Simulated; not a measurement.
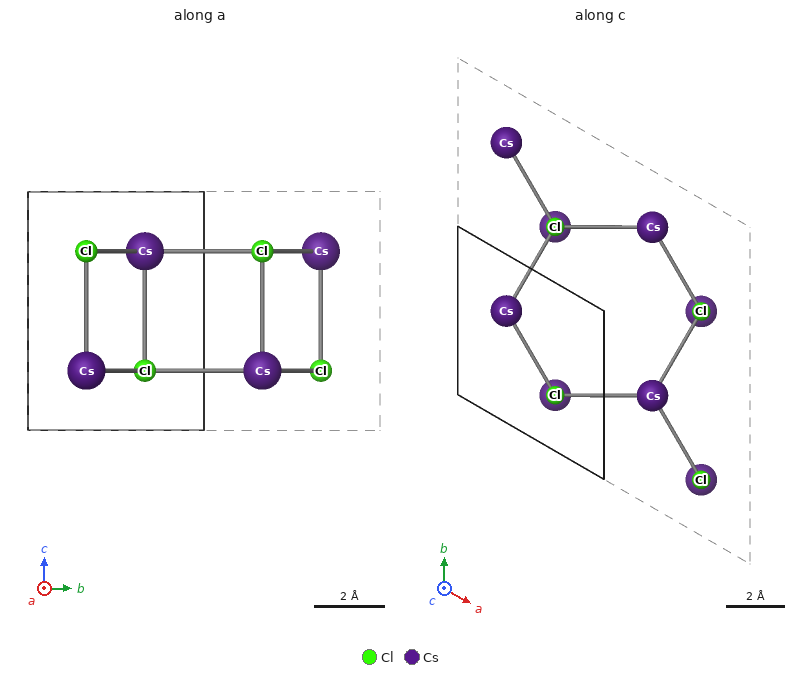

Crystal structure, ball-and-stick style, seen along the a axis and along the c axis. The unit cell (solid box) is repeated to 2×2×1 cells.

CsCl, a = 5.89 Å, b = 5.87 Å, c = 6.89 Å, α = 90.00°, β = 90.00°, γ = 120.09°.

Theory: DFT, r2SCAN+rVV10, plane waves, PAW. Numerical settings: an energy cutoff of 500 eV, k-points about 0.23 Å⁻¹ apart, Fermi-Dirac smearing of 0.03 eV, no spin polarisation.

### Is the electronic structure metallic or gapped?

An insulator at this level, with a gap of 4.91 eV, direct.

### Would the cell expand or shrink if it could?

The computed pressure is 0.0 GPa, close to zero.

The initial geometry was a structure type filled with these elements by a generator (whether the compound takes this form wasn't checked). Earlier steps of the study may have refined or changed the cell and positions. An electronic-structure calculation with the program was run on it.

The r2SCAN+rVV10 single point behind this (4 atoms in its input) took 33 s on 2 threads of Intel Xeon Platinum 8259CL (Skylake/Cascade Lake), with a peak memory of 1.2 GiB. The host was shared, and the program was a development build.
